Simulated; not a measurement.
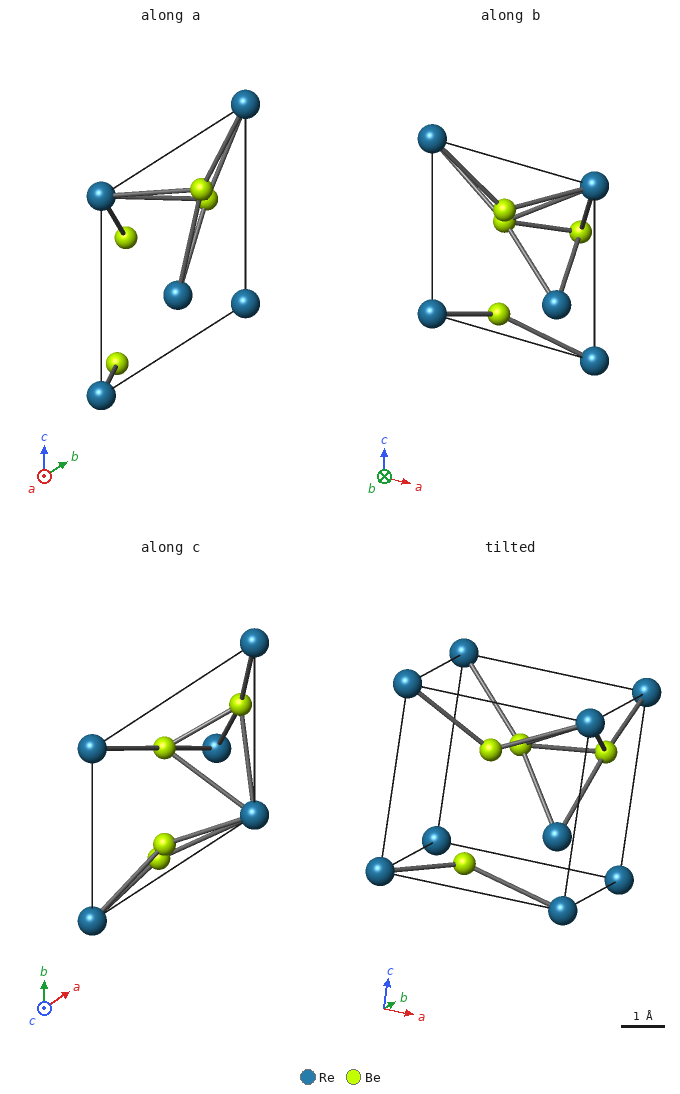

The figure gives a ball-and-stick picture of the atoms, viewed along the a axis, along the b axis, along the c axis and slightly off an axis. One unit cell is framed, with atoms on its boundary repeated.

Lattice parameters: a = 4.5210 Å, b = 4.5764 Å, c = 4.6519 Å, α = 61.408°, β = 88.828°, γ = 60.684°.

Give the atomic positions as a CIF in P1 with every atom of the cell, with free fractional coordinates to two decimals.

```cif
data_structure
_symmetry_space_group_name_H-M 'P 1'
_symmetry_Int_Tables_number 1
_cell_length_a 4.5210
_cell_length_b 4.5764
_cell_length_c 4.6519
_cell_angle_alpha 61.408
_cell_angle_beta 88.828
_cell_angle_gamma 60.684
_cell_volume 70.75
loop_
_atom_site_label
_atom_site_type_symbol
_atom_site_fract_x
_atom_site_fract_y
_atom_site_fract_z
_atom_site_occupancy
Re1 Re 0.00 0.00 0.00 1
Re2 Re 0.77 0.53 0.26 1
Be1 Be 0.41 0.11 0.11 1
Be2 Be 0.91 0.70 0.71 1
Be3 Be 0.45 0.17 0.71 1
Be4 Be 0.45 0.73 0.65 1
```

The structure is a generated cell, made by substituting some atoms of a known structure, with the atoms shaken; no relaxation was done. The program was used for an electronic-structure calculation on it.

At this level of theory the cell isn't at rest (stretched, at -14 GPa and force components up to 4.3 eV/Å), so its distances can differ from those at equilibrium, the more so the softer the solid.

The run behind this (6 atoms in its input) took 6.2 min (wall time) on 2 threads (processor not recorded). The program was a development build.
